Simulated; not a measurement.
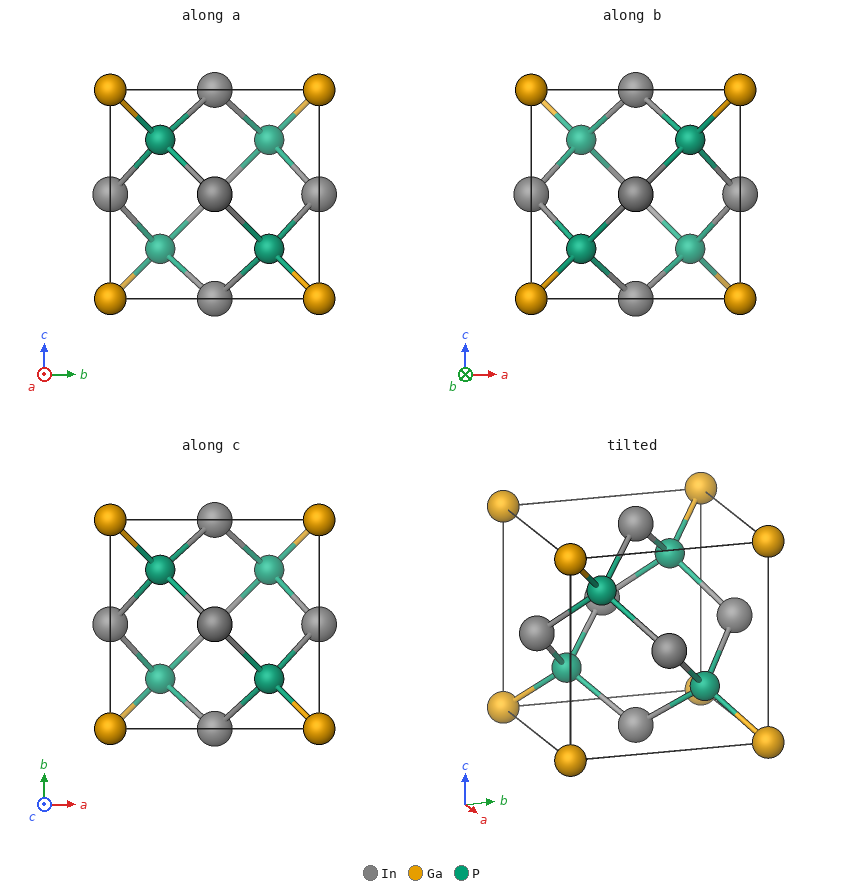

Crystal structure, ball-and-stick style, seen along the a axis, along the b axis, along the c axis and slightly off an axis. The parallelepiped is the conventional unit cell.

Lattice parameters: a = 5.8462 Å, b = 5.8462 Å, c = 5.8462 Å, α = 90.000°, β = 90.000°, γ = 90.000°.

Give the structure in the form of a CIF with its space group and independent sites, with free fractional coordinates to two decimals.

```cif
data_structure
_symmetry_space_group_name_H-M 'P -4 3 m'
_symmetry_Int_Tables_number 215
_cell_length_a 5.8462
_cell_length_b 5.8462
_cell_length_c 5.8462
_cell_angle_alpha 90.000
_cell_angle_beta 90.000
_cell_angle_gamma 90.000
_cell_volume 199.81
loop_
_atom_site_label
_atom_site_type_symbol
_atom_site_symmetry_multiplicity
_atom_site_Wyckoff_symbol
_atom_site_fract_x
_atom_site_fract_y
_atom_site_fract_z
_atom_site_occupancy
In1 In 3 c 0.50 0.00 0.50 1
Ga1 Ga 1 a 0.00 0.00 0.00 1
P1 P 4 e 0.24 0.76 0.76 1
```

The structure comes from a structure type filled with these elements by a generator (whether the compound takes this form wasn't checked). This is the structure after a relaxation with DFT PBE, scalar-relativistic, plane waves, PAW.

Cost: the PBE cell relaxation behind this (8 atoms in its input) took 44 s (wall time) on one thread of Intel Xeon at 2.7 GHz, with a peak memory of 0.5 GiB. Launch command: `dft run input.yaml --threads 1 --pin off --max-ram 2560MiB --backend cpu --events-out ev --progress --plain --runs-dir out`. The host was shared, so the time is rough. The program was a development build.
